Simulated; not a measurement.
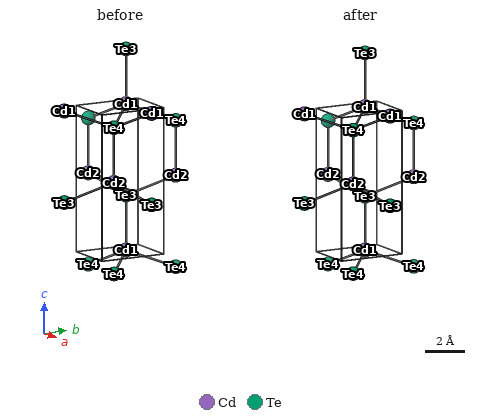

The structure of solid CdTe (built on the wurtzite type) before (left) and after (right) a relaxation, at one scale.

A ball-and-stick model of the cell of the calculation, seen slightly off an axis.

All numbers below come from an electronic-structure code, DFT, PBEsol, plane waves, PAW.

Input file:
```yaml
crystal:
  lattice:
    - [4.6772239947, 0.0, 0.0]
    - [-2.3386119973, 4.0505947986, 0.0]
    - [0.0, 0.0, 7.6655461203]
  atoms:
    - { symbol: Cd, position: [0.3333333333, 0.6666666667, 0.0002053966] }
    - { symbol: Cd, position: [0.6666666667, 0.3333333333, 0.5002053966] }
    - { symbol: Te, position: [0.3333333333, 0.6666666667, 0.3747946034] }
    - { symbol: Te, position: [0.6666666667, 0.3333333333, 0.8747946034] }
kpoints:
  mp_grid: { grid: [6, 6, 4] }
hamiltonian:
  xc: pbesol
scf:
  occupations: { method: fermi_dirac, width: 0.02 }
relax:
  f_tol: 0.005
  cell: {}
output:
  write_density: true
  write_potential: true
  elf: true
  volumetric_format: npy
```

Launched with:
```bash
dft run input.yaml --threads 2 --pin off --max-ram 2211MiB --backend cpu --events-out ev --progress --plain --runs-dir out
```

**What changed between the two?**

No atom moves by more than 0.005 Å relative to the cell. The drawn cell changes as follows: a = b 4.677 → 4.584 Å (−2.0 %), c 7.666 → 7.513 Å (−2.0 %); the volume changes by −5.8 %. Near-neighbour distances that change, for instance: Cd1–Te3 2.871 → 2.814 Å. The space group stays P6_3mc (No. 186). Over 3 accepted moves (4 points after the start) the energy falls by 15.1 meV per atom. Largest force component: 0.0048 eV/Å at the start, 0.00016 eV/Å at the end. Pressure: −2.15 GPa at the start and −0.01 GPa at the end. The SCF was repeated once at an unchanged geometry on a basis and grid sized afresh for the cell, which shifted the energy by 0.4 meV per atom at most.

Cost: the PBEsol relaxation behind this (4 atoms in its input) took 26 s of wall time on 2 threads (processor not recorded). The program was a development build.
